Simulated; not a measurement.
**Run report: SiO2, field-gradient calculation (part 2 of 2)**

Continued. System: SiO2 (R-3m, 36 atoms in the cell). Method: DFT, PBE, plane waves, PAW, no spin polarisation; cutoff 420 eV, 3×3×3 k-mesh, Fermi–Dirac smearing of 0.02 eV.

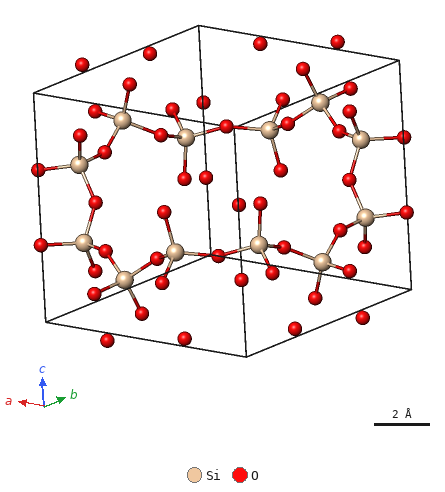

The structure as given in the input (ball-and-stick view of the cell of the calculation, seen at an oblique angle).

## What the program printed, continued
```
--- PAW observables at the nuclei: V_zz in 10²¹ V/m², potentials from the cell's mean, atoms counted from 1 ---
  atom   1  Si V_zz =    +0.853162   η = 0.9020   by run symmetry: allowed
            electrostatic potential = -1350.118952 V   contact ρ = 12801.094405 e/Å³
  atom   2  Si V_zz =    +0.853162   η = 0.9020   by run symmetry: allowed
            electrostatic potential = -1350.118952 V   contact ρ = 12801.094402 e/Å³
  atom   3  Si V_zz =    +0.853162   η = 0.9020   by run symmetry: allowed
            electrostatic potential = -1350.118952 V   contact ρ = 12801.094405 e/Å³
  atom   4  Si V_zz =    +0.853162   η = 0.9020   by run symmetry: allowed
            electrostatic potential = -1350.118952 V   contact ρ = 12801.094402 e/Å³
  atom   5  Si V_zz =    +0.853162   η = 0.9020   by run symmetry: allowed
            electrostatic potential = -1350.118952 V   contact ρ = 12801.094405 e/Å³
  atom   6  Si V_zz =    +0.853162   η = 0.9020   by run symmetry: allowed
            electrostatic potential = -1350.118952 V   contact ρ = 12801.094405 e/Å³
  atom   7  Si V_zz =    +0.853162   η = 0.9020   by run symmetry: allowed
            electrostatic potential = -1350.118952 V   contact ρ = 12801.094405 e/Å³
  atom   8  Si V_zz =    +0.853162   η = 0.9020   by run symmetry: allowed
            electrostatic potential = -1350.118952 V   contact ρ = 12801.094402 e/Å³
  atom   9  Si V_zz =    +0.853162   η = 0.9020   by run symmetry: allowed
            electrostatic potential = -1350.118952 V   contact ρ = 12801.094405 e/Å³
  atom  10  Si V_zz =    +0.853162   η = 0.9020   by run symmetry: allowed
            electrostatic potential = -1350.118952 V   contact ρ = 12801.094402 e/Å³
  atom  11  Si V_zz =    +0.853162   η = 0.9020   by run symmetry: allowed
            electrostatic potential = -1350.118952 V   contact ρ = 12801.094405 e/Å³
  atom  12  Si V_zz =    +0.853162   η = 0.9020   by run symmetry: allowed
            electrostatic potential = -1350.118952 V   contact ρ = 12801.094405 e/Å³
  atom  13  O  V_zz =    +9.434932   η = 0.1600   by run symmetry: allowed   C_q = -5.8357 MHz
            electrostatic potential = -614.492753 V   contact ρ = 2153.676806 e/Å³
  atom  14  O  V_zz =    +9.434932   η = 0.1600   by run symmetry: allowed   C_q = -5.8357 MHz
            electrostatic potential = -614.492753 V   contact ρ = 2153.676806 e/Å³
  atom  15  O  V_zz =    +9.434932   η = 0.1600   by run symmetry: allowed   C_q = -5.8357 MHz
            electrostatic potential = -614.492753 V   contact ρ = 2153.676806 e/Å³
  atom  16  O  V_zz =    +9.434932   η = 0.1600   by run symmetry: allowed   C_q = -5.8357 MHz
            electrostatic potential = -614.492753 V   contact ρ = 2153.676806 e/Å³
  atom  17  O  V_zz =    +9.434932   η = 0.1600   by run symmetry: allowed   C_q = -5.8357 MHz
            electrostatic potential = -614.492753 V   contact ρ = 2153.676806 e/Å³
  atom  18  O  V_zz =    +9.434932   η = 0.1600   by run symmetry: allowed   C_q = -5.8357 MHz
            electrostatic potential = -614.492753 V   contact ρ = 2153.676806 e/Å³
  atom  19  O  V_zz =    +9.438308   η = 0.0892   by run symmetry: allowed   C_q = -5.8378 MHz
            electrostatic potential = -614.467789 V   contact ρ = 2153.658486 e/Å³
  atom  20  O  V_zz =    +9.438308   η = 0.0892   by run symmetry: allowed   C_q = -5.8378 MHz
            electrostatic potential = -614.467789 V   contact ρ = 2153.658486 e/Å³
  atom  21  O  V_zz =    +9.438308   η = 0.0892   by run symmetry: allowed   C_q = -5.8378 MHz
            electrostatic potential = -614.467789 V   contact ρ = 2153.658486 e/Å³
  atom  22  O  V_zz =    +9.438308   η = 0.0892   by run symmetry: allowed   C_q = -5.8378 MHz
            electrostatic potential = -614.467789 V   contact ρ = 2153.658486 e/Å³
  atom  23  O  V_zz =    +9.438308   η = 0.0892   by run symmetry: allowed   C_q = -5.8378 MHz
            electrostatic potential = -614.467789 V   contact ρ = 2153.658486 e/Å³
  atom  24  O  V_zz =    +9.438308   η = 0.0892   by run symmetry: allowed   C_q = -5.8378 MHz
            electrostatic potential = -614.467789 V   contact ρ = 2153.658486 e/Å³
  atom  25  O  V_zz =    +9.585375   η = 0.1759   by run symmetry: allowed   C_q = -5.9288 MHz
            electrostatic potential = -614.574510 V   contact ρ = 2153.362966 e/Å³
  atom  26  O  V_zz =    +9.585375   η = 0.1759   by run symmetry: allowed   C_q = -5.9288 MHz
            electrostatic potential = -614.574510 V   contact ρ = 2153.362966 e/Å³
  atom  27  O  V_zz =    +9.585375   η = 0.1759   by run symmetry: allowed   C_q = -5.9288 MHz
            electrostatic potential = -614.574510 V   contact ρ = 2153.362966 e/Å³
  atom  28  O  V_zz =    +9.585375   η = 0.1759   by run symmetry: allowed   C_q = -5.9288 MHz
            electrostatic potential = -614.574510 V   contact ρ = 2153.362966 e/Å³
  atom  29  O  V_zz =    +9.585375   η = 0.1759   by run symmetry: allowed   C_q = -5.9288 MHz
            electrostatic potential = -614.574510 V   contact ρ = 2153.362966 e/Å³
  atom  30  O  V_zz =    +9.585375   η = 0.1759   by run symmetry: allowed   C_q = -5.9288 MHz
            electrostatic potential = -614.574510 V   contact ρ = 2153.362966 e/Å³
  atom  31  O  V_zz =    +9.290846   η = 0.2382   by run symmetry: allowed   C_q = -5.7466 MHz
            electrostatic potential = -614.590789 V   contact ρ = 2153.634932 e/Å³
  atom  32  O  V_zz =    +9.290846   η = 0.2382   by run symmetry: allowed   C_q = -5.7466 MHz
            electrostatic potential = -614.590789 V   contact ρ = 2153.634932 e/Å³
  atom  33  O  V_zz =    +9.290846   η = 0.2382   by run symmetry: allowed   C_q = -5.7466 MHz
            electrostatic potential = -614.590789 V   contact ρ = 2153.634932 e/Å³
  atom  34  O  V_zz =    +9.290846   η = 0.2382   by run symmetry: allowed   C_q = -5.7466 MHz
            electrostatic potential = -614.590789 V   contact ρ = 2153.634932 e/Å³
  atom  35  O  V_zz =    +9.290846   η = 0.2382   by run symmetry: allowed   C_q = -5.7466 MHz
            electrostatic potential = -614.590789 V   contact ρ = 2153.634932 e/Å³
  atom  36  O  V_zz =    +9.290846   η = 0.2382   by run symmetry: allowed   C_q = -5.7466 MHz
            electrostatic potential = -614.590789 V   contact ρ = 2153.634932 e/Å³
--- Band table (eV; the first three rows and the last of 6) ---
  k-point 0: bands = ["-21.2082", "-20.7231", "-20.7231", "-20.5732", "-20.5732", "-20.2840", "-20.2811", "-20.0617", "-20.0617", "-19.8618", "-19.8618", "-19.2076", "-19.1975", "-19.1832", "-19.1832", "-19.1721", "-19.1710", "-19.1710", "-19.1604", "-19.1600", "-19.1600", "-19.1501", "-19.1421", "-19.1421", "-11.3828", "-10.1596", "-10.1596", "-9.6428", "-9.6428", "-9.4583", "-9.3977", "-8.6293", "-8.6293", "-8.3009", "-8.3009", "-7.4635", "-7.3703", "-7.3703", "-7.3112", "-7.3112", "-7.0019", "-6.9417", "-6.8688", "-6.8688", "-6.8588", "-6.8588", "-6.8313", "-6.1200", "-5.4766", "-5.1805", "-5.1805", "-5.0901", "-5.0901", "-5.0398", "-4.9561", "-4.7514", "-4.7514", "-4.3492", "-4.1773", "-4.1330", "-4.1330", "-3.9590", "-3.9590", "-3.7510", "-3.7341", "-3.7341", "-3.6763", "-3.6383", "-3.6383", "-3.5946", "-3.5946", "-3.4508", "-3.3727", "-3.3727", "-3.3456", "-3.3456", "-3.2906", "-3.2837", "-3.1520", "-3.1266", "-3.1266", "-3.1098", "-3.1098", "-2.9610", "-2.9197", "-2.9197", "-2.7756", "-2.7337", "-2.3852", "-2.3852", "-2.1398", "-2.1398", "-1.9996", "-1.9903", "-1.9903", "-1.9734", "3.8395", "5.9499", "5.9679", "5.9679", "6.0935", "6.0935", "6.2110", "6.6641", "6.7558", "6.9629", "6.9629", "7.2046", "7.2046", "7.3221", "7.3221", "7.4083", "7.5254", "7.5254", "7.6340", "7.6517", "7.6517", "7.7936", "7.8846", "7.8846", "8.1942", "8.3256", "8.3256", "8.6108", "8.6804", "8.7133", "8.7992", "8.7992", "8.9834", "8.9834", "9.2721", "9.2721"]
  k-point 1: bands = ["-21.1539", "-20.9075", "-20.6674", "-20.5728", "-20.4482", "-20.3924", "-20.2061", "-20.1494", "-20.0625", "-19.9344", "-19.6176", "-19.2510", "-19.2025", "-19.1969", "-19.1908", "-19.1822", "-19.1818", "-19.1725", "-19.1630", "-19.1611", "-19.1578", "-19.1537", "-19.1480", "-19.1442", "-11.2045", "-10.5609", "-10.0038", "-9.6863", "-9.6389", "-9.5292", "-9.0932", "-8.9638", "-8.5929", "-8.3860", "-7.9529", "-7.4906", "-7.4050", "-7.3951", "-7.2720", "-7.2469", "-7.1332", "-7.0493", "-6.9748", "-6.8758", "-6.8494", "-6.8125", "-6.5153", "-6.2238", "-5.4238", "-5.2561", "-5.1882", "-5.0782", "-5.0731", "-5.0275", "-4.9062", "-4.7814", "-4.7686", "-4.3215", "-4.2177", "-4.1917", "-4.0657", "-3.9279", "-3.8595", "-3.8414", "-3.7675", "-3.7313", "-3.6742", "-3.6224", "-3.6203", "-3.5871", "-3.5760", "-3.4926", "-3.4518", "-3.4443", "-3.3713", "-3.3475", "-3.3039", "-3.2459", "-3.2152", "-3.1769", "-3.1403", "-3.0938", "-3.0690", "-3.0043", "-2.9402", "-2.7974", "-2.7691", "-2.5378", "-2.4018", "-2.3133", "-2.2082", "-2.1314", "-2.0693", "-2.0268", "-1.9884", "-1.9776", "4.1026", "5.0380", "6.0656", "6.0990", "6.2569", "6.2759", "6.5499", "6.5631", "6.8222", "6.8486", "6.9711", "7.1233", "7.2125", "7.3396", "7.3813", "7.4170", "7.5049", "7.5290", "7.5776", "7.6205", "7.7725", "7.8313", "7.9327", "8.0110", "8.2190", "8.2998", "8.3372", "8.5411", "8.6103", "8.6600", "8.7334", "8.7843", "8.8013", "8.9604", "9.1069", "9.1303"]
  k-point 2: bands = ["-21.0877", "-20.9463", "-20.7908", "-20.5491", "-20.3919", "-20.3068", "-20.3050", "-20.2318", "-20.0392", "-19.7797", "-19.5707", "-19.3633", "-19.2042", "-19.1977", "-19.1877", "-19.1852", "-19.1787", "-19.1777", "-19.1641", "-19.1600", "-19.1569", "-19.1505", "-19.1490", "-19.1477", "-11.0050", "-10.6254", "-10.2316", "-9.9134", "-9.3946", "-9.3455", "-9.1883", "-9.1218", "-8.7004", "-8.1397", "-7.7987", "-7.4962", "-7.4311", "-7.3831", "-7.3186", "-7.1986", "-7.1685", "-7.1341", "-7.0808", "-6.9941", "-6.7302", "-6.6375", "-6.4988", "-6.2949", "-5.3936", "-5.2694", "-5.1889", "-5.0778", "-5.0503", "-5.0219", "-4.8803", "-4.8674", "-4.7317", "-4.3254", "-4.2289", "-4.2044", "-4.0554", "-3.9929", "-3.7955", "-3.7846", "-3.7698", "-3.7247", "-3.7022", "-3.6370", "-3.5921", "-3.5866", "-3.5498", "-3.5175", "-3.5158", "-3.4815", "-3.4099", "-3.3846", "-3.3330", "-3.2576", "-3.2004", "-3.1801", "-3.1638", "-3.0595", "-3.0541", "-2.9230", "-2.9143", "-2.8357", "-2.7766", "-2.4378", "-2.3681", "-2.2784", "-2.2346", "-2.1758", "-2.0908", "-2.0905", "-1.9788", "-1.9722", "4.3942", "5.0357", "5.3089", "6.0404", "6.1824", "6.4284", "6.6731", "6.7857", "6.8535", "6.8758", "7.1136", "7.1450", "7.2602", "7.2777", "7.3917", "7.3961", "7.4326", "7.6526", "7.6723", "7.7790", "7.7931", "7.9062", "8.0546", "8.1097", "8.1477", "8.2374", "8.3473", "8.3507", "8.4615", "8.5934", "8.6569", "8.6574", "8.7831", "8.9252", "8.9414", "8.9425"]
  k-point 5: bands = ["-21.0501", "-20.9108", "-20.7882", "-20.6799", "-20.4961", "-20.4552", "-20.1523", "-20.0803", "-19.9050", "-19.7716", "-19.6477", "-19.4285", "-19.2093", "-19.1968", "-19.1861", "-19.1833", "-19.1818", "-19.1782", "-19.1624", "-19.1578", "-19.1546", "-19.1525", "-19.1514", "-19.1458", "-10.8682", "-10.4632", "-10.3352", "-10.0089", "-9.8004", "-9.5650", "-8.9984", "-8.9557", "-8.4684", "-8.1360", "-7.7226", "-7.5019", "-7.4943", "-7.3719", "-7.3529", "-7.3480", "-7.1899", "-7.0972", "-7.0244", "-6.9036", "-6.8224", "-6.5522", "-6.4412", "-6.3844", "-5.3705", "-5.2826", "-5.1781", "-5.1049", "-5.0028", "-4.9938", "-4.9378", "-4.8953", "-4.6605", "-4.3206", "-4.2638", "-4.2406", "-4.0540", "-3.9634", "-3.8581", "-3.7786", "-3.7572", "-3.7439", "-3.6419", "-3.6374", "-3.5991", "-3.5776", "-3.5610", "-3.5299", "-3.5197", "-3.4995", "-3.4977", "-3.3821", "-3.3667", "-3.2454", "-3.1880", "-3.1398", "-3.1280", "-3.0932", "-3.0036", "-2.9529", "-2.9085", "-2.8180", "-2.7541", "-2.4119", "-2.3659", "-2.2707", "-2.2420", "-2.1929", "-2.1669", "-2.0804", "-1.9773", "-1.9425", "4.5706", "5.2606", "5.4520", "5.6201", "6.0079", "6.0083", "6.3149", "6.5916", "7.0282", "7.1473", "7.2696", "7.2729", "7.4098", "7.4409", "7.4951", "7.5434", "7.5949", "7.6149", "7.6396", "7.8336", "7.8762", "8.0006", "8.0474", "8.0490", "8.1742", "8.2351", "8.2600", "8.3512", "8.5116", "8.5711", "8.5719", "8.7456", "8.7927", "8.8195", "8.8842", "8.9122"]
--- Löwdin populations: 36 sites ---
  site symbol       q [e]
     0     Si      2.1927
     1     Si      2.1927
     2     Si      2.1927
     3     Si      2.1927
     4     Si      2.1927
     5     Si      2.1927
     6     Si      2.1927
     7     Si      2.1927
     8     Si      2.1927
     9     Si      2.1927
    10     Si      2.1927
    11     Si      2.1927
    12      O      6.7965
    13      O      6.7965
    14      O      6.7965
    15      O      6.7965
    16      O      6.7965
    17      O      6.7965
    18      O      6.8018
    19      O      6.8018
    20      O      6.8018
    21      O      6.8018
    22      O      6.8018
    23      O      6.8018
    24      O      6.7886
    25      O      6.7886
    26      O      6.7886
    27      O      6.7886
    28      O      6.7886
    29      O      6.7886
    30      O      6.7846
    31      O      6.7846
    32      O      6.7846
    33      O      6.7846
    34      O      6.7846
    35      O      6.7846
  spilling = 0.013850 (of n_electrons = 192.000000)
```

## File populations.tsv
```
# site	symbol	l	j	q
# orbitals = lowdin
# n_electrons = 192.000000
# spilling = 0.013850
0	Si	0_3S	-	0.688084
0	Si	1_3P	-	1.504593
1	Si	0_3S	-	0.688084
1	Si	1_3P	-	1.504593
2	Si	0_3S	-	0.688084
2	Si	1_3P	-	1.504593
3	Si	0_3S	-	0.688084
3	Si	1_3P	-	1.504593
4	Si	0_3S	-	0.688084
4	Si	1_3P	-	1.504593
5	Si	0_3S	-	0.688084
5	Si	1_3P	-	1.504593
6	Si	0_3S	-	0.688084
6	Si	1_3P	-	1.504593
7	Si	0_3S	-	0.688084
7	Si	1_3P	-	1.504593
8	Si	0_3S	-	0.688084
8	Si	1_3P	-	1.504593
9	Si	0_3S	-	0.688084
9	Si	1_3P	-	1.504593
10	Si	0_3S	-	0.688084
10	Si	1_3P	-	1.504593
11	Si	0_3S	-	0.688084
11	Si	1_3P	-	1.504593
12	O	0_2S	-	1.606937
12	O	1_2P	-	5.189560
13	O	0_2S	-	1.606937
13	O	1_2P	-	5.189560
14	O	0_2S	-	1.606937
14	O	1_2P	-	5.189560
15	O	0_2S	-	1.606937
15	O	1_2P	-	5.189560
16	O	0_2S	-	1.606937
16	O	1_2P	-	5.189560
17	O	0_2S	-	1.606937
17	O	1_2P	-	5.189560
18	O	0_2S	-	1.607690
18	O	1_2P	-	5.194062
19	O	0_2S	-	1.607690
19	O	1_2P	-	5.194062
20	O	0_2S	-	1.607690
20	O	1_2P	-	5.194062
21	O	0_2S	-	1.607690
21	O	1_2P	-	5.194062
22	O	0_2S	-	1.607690
22	O	1_2P	-	5.194062
23	O	0_2S	-	1.607690
23	O	1_2P	-	5.194062
24	O	0_2S	-	1.595267
24	O	1_2P	-	5.193330
25	O	0_2S	-	1.595267
25	O	1_2P	-	5.193330
26	O	0_2S	-	1.595267
26	O	1_2P	-	5.193330
27	O	0_2S	-	1.595267
27	O	1_2P	-	5.193330
28	O	0_2S	-	1.595267
28	O	1_2P	-	5.193330
29	O	0_2S	-	1.595267
29	O	1_2P	-	5.193330
30	O	0_2S	-	1.601387
30	O	1_2P	-	5.183226
31	O	0_2S	-	1.601387
31	O	1_2P	-	5.183226
32	O	0_2S	-	1.601387
32	O	1_2P	-	5.183226
33	O	0_2S	-	1.601387
33	O	1_2P	-	5.183226
34	O	0_2S	-	1.601387
34	O	1_2P	-	5.183226
35	O	0_2S	-	1.601387
35	O	1_2P	-	5.183226
```

## File rho_z.tsv
```
# z_ang	rho[e/angstrom^3]
# format = dft-planar-average/11
# lattice	6.798498871	3.925115153	4.945322795
# lattice	-6.798498871	3.925115153	4.945322795
# lattice	0.000000000	-7.850230306	4.945322795
# sites	36
# site	14	1.555875468	-5.144961147	6.502777475
# site	14	-5.233604789	1.225052893	6.502777475
# site	14	3.677729321	3.919908254	6.502777475
# site	14	-5.233604789	-1.225052893	8.333190909
# site	14	1.555875468	5.144961147	8.333190909
# site	14	3.677729321	-3.919908254	8.333190909
# site	14	-1.555875468	5.144961147	8.333190909
# site	14	5.233604789	-1.225052893	8.333190909
# site	14	-3.677729321	-3.919908254	8.333190909
# site	14	5.233604789	1.225052893	6.502777475
# site	14	-1.555875468	-5.144961147	6.502777475
# site	14	-3.677729321	3.919908254	6.502777475
# site	8	1.788808653	-4.751922834	4.945322795
# site	8	-5.009690218	0.826807681	4.945322795
# site	8	3.220881565	3.925115153	4.945322795
# site	8	5.009690218	0.826807681	4.945322795
# site	8	-1.788808653	-4.751922834	4.945322795
# site	8	-3.220881565	3.925115153	4.945322795
# site	8	-2.050856695	-1.184062665	12.990207710
# site	8	0.000000000	2.368125330	12.990207710
# site	8	2.050856695	-1.184062665	12.990207710
# site	8	0.000000000	-2.368125330	1.845760675
# site	8	-2.050856695	1.184062665	1.845760675
# site	8	2.050856695	1.184062665	1.845760675
# site	8	-4.361280946	2.517986728	6.908331612
# site	8	0.000000000	-5.035973456	6.908331612
# site	8	4.361280946	2.517986728	6.908331612
# site	8	-4.361280946	-2.517986728	7.927636773
# site	8	4.361280946	-2.517986728	7.927636773
# site	8	0.000000000	5.035973456	7.927636773
# site	8	-2.358844674	4.085638823	7.417984192
# site	8	-2.358844674	-4.085638823	7.417984192
# site	8	4.717689348	0.000000000	7.417984192
# site	8	2.358844674	-4.085638823	7.417984192
# site	8	2.358844674	4.085638823	7.417984192
# site	8	-4.717689348	0.000000000	7.417984192
0.000000	4.878369e-1
0.144970	4.684522e-1
0.289939	4.175943e-1
0.434909	3.534197e-1
0.579879	2.972946e-1
0.724848	2.636277e-1
0.869818	2.554214e-1
1.014787	2.672687e-1
1.159757	2.853979e-1
1.304727	2.940747e-1
1.449696	2.886314e-1
1.594666	2.744593e-1
1.739636	2.602398e-1
1.884605	2.625825e-1
2.029575	2.939144e-1
2.174545	3.410701e-1
2.319514	3.770114e-1
2.464484	3.826470e-1
2.609453	3.536231e-1
2.754423	2.996428e-1
2.899393	2.394302e-1
3.044362	1.877335e-1
3.189332	1.454247e-1
3.334302	1.088626e-1
3.479271	8.001629e-2
3.624241	6.260985e-2
3.769210	5.656601e-2
3.914180	5.985194e-2
4.059150	7.278580e-2
4.204119	9.702190e-2
4.349089	1.286692e-1
4.494059	1.564807e-1
4.639028	1.677315e-1
4.783998	1.564807e-1
4.928968	1.286692e-1
5.073937	9.702190e-2
5.218907	7.278580e-2
5.363876	5.985194e-2
5.508846	5.656601e-2
5.653816	6.260985e-2
5.798785	8.001629e-2
5.943755	1.088626e-1
6.088725	1.454247e-1
6.233694	1.877335e-1
6.378664	2.394302e-1
6.523634	2.996428e-1
6.668603	3.536231e-1
6.813573	3.826470e-1
6.958542	3.770114e-1
7.103512	3.410701e-1
7.248482	2.939144e-1
7.393451	2.625825e-1
7.538421	2.602398e-1
7.683391	2.744593e-1
7.828360	2.886314e-1
7.973330	2.940747e-1
8.118299	2.853979e-1
8.263269	2.672687e-1
8.408239	2.554214e-1
8.553208	2.636277e-1
8.698178	2.972946e-1
8.843148	3.534197e-1
8.988117	4.175943e-1
9.133087	4.684522e-1
```

## Key numbers

| quantity | value |
| --- | --- |
| outcome | converged |
| space group (tolerance 0.01 Å) | R-3m (166) |
| electrons treated | 192 |
| free energy | −21288.7485 eV |
| Fermi energy | 0.975 eV |
| gap on the k-point mesh | 5.78 eV |
| pressure | 1.55 GPa |
| field gradient V_zz (10²¹ V/m²) | Si 0.85, Si 0.85, Si 0.85, Si 0.85, Si 0.85, Si 0.85, Si 0.85, Si 0.85 (the first 8 of 36 sites) |
| largest force (length of the vector) | 0.009 eV/Å |
| hardware | 4 threads of Arm Neoverse V2, 24 GiB of memory available, shared host |
| wall time | 21 s (CPU time 81 s) |
| peak memory | 2.6 GiB |

## Remarks

Settings noted for this run: scf.convergence.dr2_threshold = 1e-09. The program warns: the exchange-correlation potential is rough where the density is thin.
